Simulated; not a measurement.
## Geometry relaxation of SiO2 (part 2 of 2)

The same run, continued: SiO2 (3 atoms in the cell); DFT PBE+D3(BJ), scalar-relativistic, plane waves, PAW, no spin polarisation; cutoff 420 eV, 10×10×6 k-mesh, Gaussian smearing of 0.02 eV. The structure was made by a generator, so it may or may not be a known phase.

Geometry of the input (Å; fractional positions):
```
2.7167  0.0003  0.0124
1.3579  2.3528  0.0320
1.3332  0.7266  4.7600
Si 0.0000  0.0000  0.0000
O  0.2684  0.2689  0.1948
O  0.7316  0.7311  0.8052
```

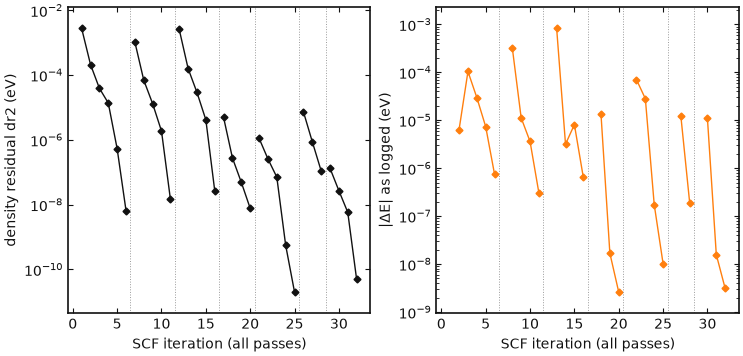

**Figure 1.** Convergence of the self-consistent field: density residual dr2 and size of the energy change against the SCF iteration. The dotted lines part the SCF passes of the relaxation: geometry steps, rejected trials and re-solves on a re-selected basis. The 7 passes take 3 to 6 iterations each, 32 in all.

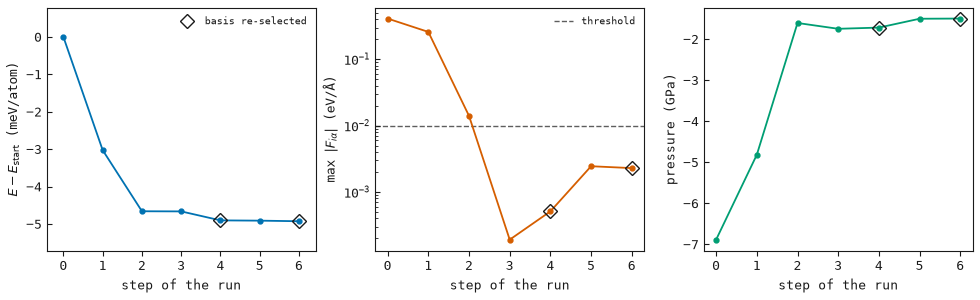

**Figure 2.** Progress of the relaxation, step by step (the first geometry is step 0 here and step 1 in the log).

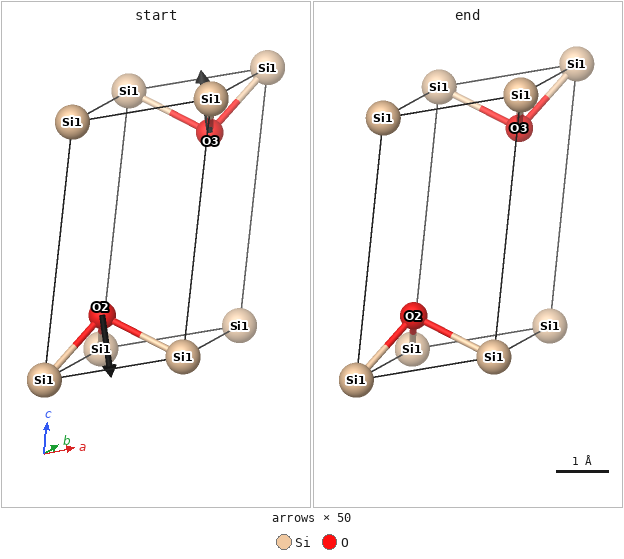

**Figure 3.** Before (left) and after (right) the relaxation, at one scale (ball-and-stick view of the cell of the calculation, seen slightly off an axis). The black arrows give the displacements (without the part carried along by the change of the cell), magnified 50 times. Over 4 geometry steps the energy falls by 4.9 meV per atom. The largest force component goes from 0.41 to 0.0023 eV/Å. The pressure goes from −6.88 to −1.50 GPa. The basis was re-selected once at an unchanged geometry, which shifts the energy a little without any move. The largest moves relative to the cell, 0.025 Å, are those of O2 and O3. Si stays in place. The drawn cell changes at constant volume: a = b 2.717 → 2.693 Å (−0.9 %), c 4.996 → 5.072 Å (+1.5 %), α 74.3° → 74.6°, β 74.3° → 74.6°. Distances before and after: Si1–O2 1.821 → 1.805 Å. The space group stays R-3m (No. 166). The energy change given includes the shifts at the re-selections in mid-walk, which come without any move. A last SCF at the same geometry on a re-selected plane-wave basis shifts the energy by next to nothing (0.0 meV per atom). (Atoms are counted from 1 in the order of the input.)

```
basis re-selected at this cell: Δ(F+E_penalty+E_count) = -4.674e-5 eV, ΔP = +0.005 GPa vs the last step (what re-selecting the basis moved, of the pressure what is left beyond the Pulay correction that the steps carried, after the strain that the cell walked since its last selection, with what the two solves' SCF thresholds leave and, on support functions, any second-order correction that the steps lacked; it is no measure of the basis error at this ecutwfc). This SCF's stress stands 6.35e-3 GPa from its target on what of the cell is left free (relax.cell.stress_tol is 1.00e-1 GPa) and its largest allowed force component is 2.29e-3 eV/Å (relax.f_tol is 1.00e-2 eV/Å): within both
SCF converged after 4 iterations
Free energy (F): -1773.667573 eV
Harris-Foulkes:  -1773.667573 eV  (|F-HF|=3.07e-11)
Internal energy: -1773.667573 eV  (E = F + TS)
E sigma→0 (E₀):  -1773.667573 eV
Fermi energy:    8.288081 eV
--- Per-component energies (eV) ---
  E_band       = -31.822453
  E_kinetic    = 404.439028
  E_local      = -939.328764  (includes V_loc(G=0)·N_el)
  E_nonlocal   = 117.894047
  E_hartree    = 349.900588
  E_xc         = -205.855079
  E_vxc        = -239.511090  (∫ρ·V_xc dr)
  E_paw        = -829.840898  (= ΣΔE_a)
  E_vpaw       = -75.121987  (= ΣTr[D̂ρ^β])
  E_aug_tail   = 0.005037  (compensation charges beyond the density's cutoff)
  E_ewald      = -670.352672
  E_disp       = -0.528860  (pairwise vdW)
  E_smearing   = -0.000000  (= −TS)
  E_closure    = -0.000000  (closes the sum)
  Σ components = -1773.667573   (vs F -1773.667573, Δ=0.00e0)
--- Forces (eV/Å), atoms counted from 1 ---
  atom   1  Si     0.00000000     0.00000000     0.00000000
  atom   2  O      0.00000636     0.00001946    -0.00228554
  atom   3  O     -0.00000636    -0.00001946     0.00228554
  max |Σ_I F_I| component: 0.00e0 eV/Å
--- Stress (GPa, compression-positive) ---
       -1.494892       0.000069       0.001484
        0.000069      -1.495339       0.002630
        0.001484       0.002628      -1.503118
  P = ⅓ Tr σ = -1.4978 GPa (-14.978 kbar)
--- Band table (eV; the first three rows and the last of 304) ---
  k-point 0: bands = ["-16.0884", "-12.2791", "0.0897", "3.0054", "3.0055", "4.0826", "4.0828", "4.8800", "11.3748", "13.4524", "18.0292", "18.4310"]
  k-point 1: bands = ["-16.0790", "-12.3039", "0.2375", "3.0084", "3.0085", "4.0788", "4.0788", "4.6461", "11.5805", "13.4618", "17.8089", "18.4430"]
  k-point 2: bands = ["-16.0600", "-12.3534", "0.5760", "3.0139", "3.0139", "4.0704", "4.0704", "4.1514", "12.0062", "13.4728", "17.3549", "18.4672"]
  k-point 303: bands = ["-13.2600", "-12.2185", "-2.9797", "-1.0882", "1.2608", "3.2365", "3.6363", "3.9215", "13.1353", "15.7339", "18.4119", "19.6845"]
--- Relaxed structure (5 steps of the walk, 5 accepted, 2 SCFs on fresh bases) ---
  F+E_penalty+E_count = -1773.66757298 eV   max|allowed force component| = 2.286e-3 eV/Å   (the final SCF, on the basis selected at the relaxed cell)
  cell:  # Å, volume = 30.3338 Å³
    - [2.6931667435691446, 0.00032434633245548007, 0.012778394905747783]
    - [1.3461638327400738, 2.332410291426152, 0.03264787336104434]
    - [1.32193620562324, 0.7202740221617748, 4.843725494720657]
  atoms:
    - { symbol: Si, position: [0.0, 0.0, 0.0] }
    - { symbol: O, position: [0.27011527487714665, 0.27035860947010093, 0.1896346754072419] }
    - { symbol: O, position: [0.7298847251228537, 0.7296413905298988, 0.8103653245927582] }
```

Trajectory as extended XYZ (Å, eV, eV/Å), 7 frames, from step=1 to step=7:
```
3
Lattice="2.7167 0.0003 0.0124 1.3579 2.3528 0.0320 1.3332 0.7266 4.7600" Properties=species:S:1:pos:R:3:forces:R:3 step=1 energy=-1773.65280 pressure_GPa=-6.88
Si    0.0000    0.0000    0.0000    0.0000   0.0000   0.0000
O     1.3540    0.7742    0.9390    0.0018   0.0044  -0.4095
O     4.0538    2.3056    3.8654   -0.0018  -0.0044   0.4095
3
Lattice="2.7072 0.0003 0.0125 1.3531 2.3446 0.0322 1.3286 0.7239 4.7936" Properties=species:S:1:pos:R:3:forces:R:3 step=2 energy=-1773.66187 pressure_GPa=-4.82
Si    0.0000    0.0000    0.0000    0.0000   0.0000   0.0000
O     1.3492    0.7714    0.9360    0.0011   0.0028  -0.2577
O     4.0397    2.2974    3.9023   -0.0011  -0.0028   0.2577
3
Lattice="2.6944 0.0003 0.0126 1.3468 2.3335 0.0324 1.3223 0.7202 4.8391" Properties=species:S:1:pos:R:3:forces:R:3 step=3 energy=-1773.66677 pressure_GPa=-1.61
Si    0.0000    0.0000    0.0000    0.0000   0.0000   0.0000
O     1.3428    0.7677    0.9297    0.0000  -0.0001   0.0140
O     4.0207    2.2863    3.9544    0.0000   0.0001  -0.0140
3
Lattice="2.6949 0.0003 0.0126 1.3470 2.3339 0.0324 1.3226 0.7204 4.8374" Properties=species:S:1:pos:R:3:forces:R:3 step=4 energy=-1773.66678 pressure_GPa=-1.75
Si    0.0000    0.0000    0.0000    0.0000   0.0000   0.0000
O     1.3430    0.7679    0.9301    0.0000   0.0000   0.0002
O     4.0215    2.2868    3.9523    0.0000   0.0000  -0.0002
3
Lattice="2.6949 0.0003 0.0126 1.3470 2.3339 0.0324 1.3226 0.7204 4.8374" Properties=species:S:1:pos:R:3:forces:R:3 step=5 energy=-1773.66750 pressure_GPa=-1.72
Si    0.0000    0.0000    0.0000    0.0000   0.0000   0.0000
O     1.3430    0.7679    0.9301    0.0000   0.0000   0.0005
O     4.0215    2.2868    3.9523    0.0000   0.0000  -0.0005
3
Lattice="2.6932 0.0003 0.0128 1.3462 2.3324 0.0326 1.3219 0.7203 4.8437" Properties=species:S:1:pos:R:3:forces:R:3 step=6 energy=-1773.66753 pressure_GPa=-1.50
Si    0.0000    0.0000    0.0000    0.0000   0.0000   0.0000
O     1.3421    0.7673    0.9308    0.0000   0.0000  -0.0024
O     4.0192    2.2857    3.9583    0.0000   0.0000   0.0024
3
Lattice="2.6932 0.0003 0.0128 1.3462 2.3324 0.0326 1.3219 0.7203 4.8437" Properties=species:S:1:pos:R:3:forces:R:3 step=7 energy=-1773.66757 pressure_GPa=-1.50
Si    0.0000    0.0000    0.0000    0.0000   0.0000   0.0000
O     1.3421    0.7673    0.9308    0.0000   0.0000  -0.0023
O     4.0192    2.2857    3.9583    0.0000   0.0000   0.0023
```

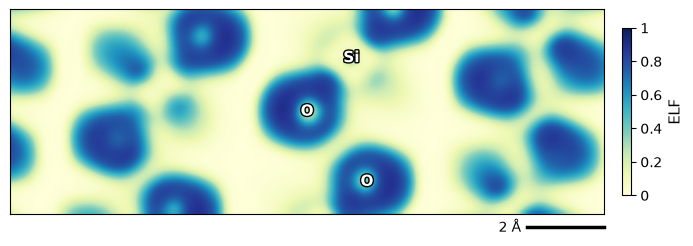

**Figure 4.** Electron localisation function on the (111) plane of the conventional cell. The section cuts through Si and O sites. Si–O (1.80 Å): the ELF peaks at about 0.85 between the atoms (a polar covalent bond). Core electrons are frozen (PAW), so the fields are smoothed inside the atomic spheres.

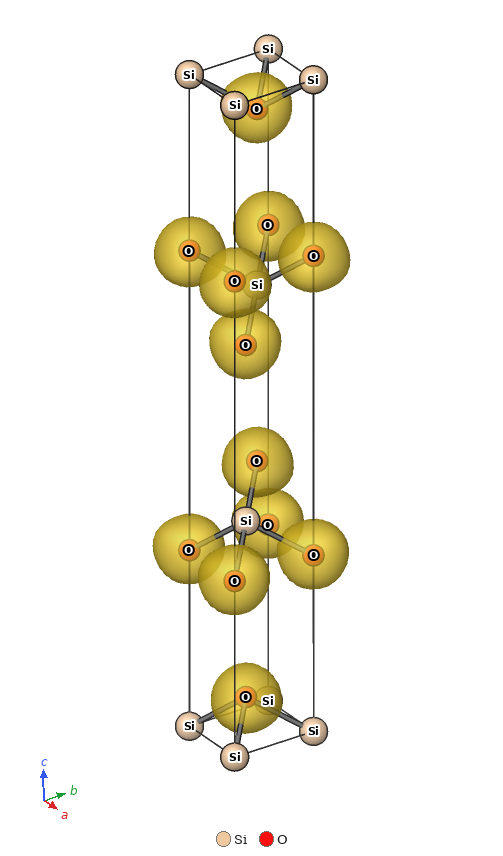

**Figure 5.** Isosurface of the valence charge density (pseudo) at 1 e/Å³ (yellow), seen slightly off an axis. Sticks mark near contacts. The outline is the cell set on symmetry axes. At this value the density breaks into separate islands; it holds about 60 % of the electrons treated as valence. It is pinched off along the Si–O (1.80 Å) contacts. On the grid the lowest density along these lines, outside the cores, is 0.63 e/Å³ (Si–O, 1.80 Å).

Results in brief:

- outcome: converged
- space group (tolerance 0.01 Å): R-3m (166)
- electrons treated: 16
- free energy: −1773.6676 eV
- Fermi energy: 8.288 eV
- gap on the k-point mesh: 6.17 eV
- pressure: −1.50 GPa
- final volume: 30.33 Å³
- largest force (length of the vector) at the end: 0.002 eV/Å
- final cell: a = 2.693 Å, b = 2.693 Å, c = 5.072 Å, α = 74.64°, β = 74.62°, γ = 60.00°
- wall time: 53 s
- peak memory: 0.46 GiB

Hardware used: one thread of AMD EPYC 7R43 (Zen 3). The host was shared with other jobs. The program was a development build.
